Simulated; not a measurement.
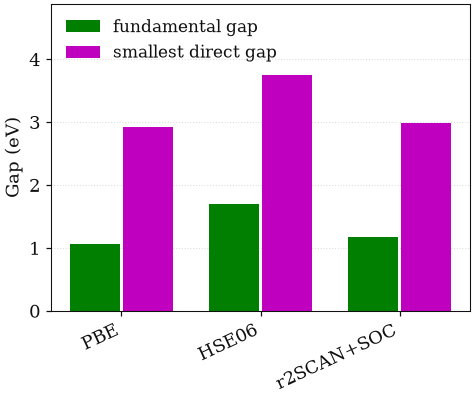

Gaps of BAs, space group R3m, 2 atoms in the cell, zincblende type, epitaxial (111) strain −2.0%, at several levels of theory on one cell (plane waves and PAW; edges over the mesh and the special points).

> How does the gap depend on the level, and does its kind change?

In rising order: PBE 1.05 eV, r2SCAN+SOC 1.17 eV and HSE06 1.70 eV. It is indirect at every level.

Run times: 3 timed runs behind this took 1.9 to 24 s of wall time each, on 2 threads of AMD EPYC 7R13 (Zen 3), plus one NVIDIA H100 GPU for 2 of the runs. Shared hosts; development build.
